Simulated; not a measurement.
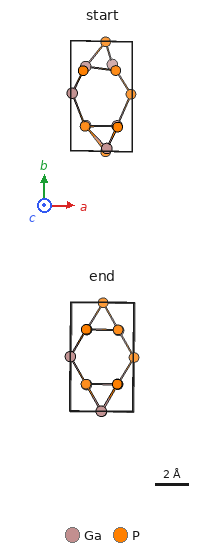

The structure of solid GaP (a generated structure, set up in P1) (coarse preliminary run) before (top) and after (bottom) a relaxation, at one scale.

A ball-and-stick model of the cell of the calculation, seen along the c axis.

Level of theory: DFT PBE, scalar-relativistic, plane waves, PAW. Settings: plane-wave cutoff 420 eV; k-point mesh 6 × 4 × 4; occupations gaussian; smearing width 0.2 eV; no spin polarisation; cell and atoms relaxed; force threshold 0.025 eV/Å; at most 60 steps.

> What changed between the two?

The run was cut off at its time limit before it had confirmed the relaxation, so the last structure need not be the relaxed one. The atom that moves furthest relative to the cell is a Ga atom (0.42 Å roughly along [3 −2 1]). By element the largest moves are Ga 0.42 Å, P 0.27 Å. The drawn cell changes as follows: a 3.831 → 3.908 Å (+2.0 %), b 6.813 → 6.748 Å (−1.0 %), c 8.591 → 8.565 Å (−0.3 %), α 90.8° → 90.3°, β 89.1° → 89.9°, γ 91.1° → 89.9°; the volume changes by +0.8 %. Among the contacts that change: Ga–P 1.931 → 2.414 Å, Ga–P 2.804 → 2.418 Å, Ga–P 2.098 → 2.415 Å, Ga–P 2.674 → 2.413 Å. Among the angles between lasting bonds that change: P–Ga–P 114.2° → 91.2°, P–Ga–P 113.1° → 132.5°, Ga–P–Ga 116.3° → 132.0°. The space group stays P1 (No. 1). The energy falls by 428 meV per atom in 3 geometry steps. Largest force component: 6 eV/Å at the start, 0.027 eV/Å at the end. The pressure goes from 8.15 to 0.09 GPa.

The PBE cell relaxation behind this (12 atoms in its input) was stopped at its time limit after 6.3 min of wall time on one thread of Arm Neoverse V2, with a peak memory of 0.76 GiB. Command: `dft run input.yaml --threads 1 --pin off --max-ram 2560MiB --backend cpu --events-out ev --progress --plain --runs-dir out`. The host was shared, so the time is rough. The program was a development build.
